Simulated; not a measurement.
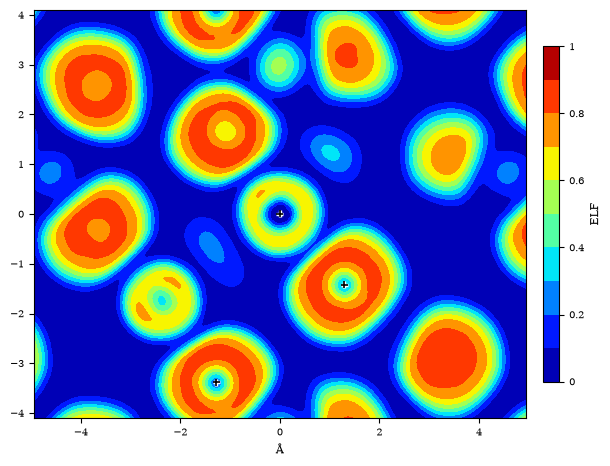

The ELF on a plane through atoms (crosses mark nuclei in the plane).

Level of theory: DFT, r2SCAN, plane-wave PAW, default files, scalar-relativistic, frozen cores.

Candidates:
A. ZrO2, a = 5.22 Å, b = 5.27 Å, c = 5.38 Å, α = 90.00°, β = 99.46°, γ = 90.00°. Space group P2₁/c; computed pressure about −13 GPa in this cell.
B. V2O5, a = 3.56 Å, b = 11.48 Å, c = 4.36 Å, α = 90.00°, β = 90.00°, γ = 90.00°. Space group Pmmn; not relaxed (largest force 0.6 eV/Å); computed without spin polarisation.
C. TiO2, a = 5.16 Å, b = 9.19 Å, c = 5.46 Å, α = 90.00°, β = 90.00°, γ = 90.00°. Space group Pbca; computed without spin polarisation.

**Which system is this?**

Candidate C: TiO2 on the (101) plane of the conventional cell, which holds Ti and O. Ti–O (1.93 Å): the ELF peaks at about 0.80 in the valence shell of O, 0.6 Å from its nucleus, and is about 0.20 at the midpoint; no localised pair shows between them.

Time and hardware: 3 timed runs behind this (inputs of 12 to 24 atoms) took 12 to 31 s of wall time each, on one thread of AMD EPYC 9R45 (Zen 5). The hosts were shared with other jobs. The program was a development build.
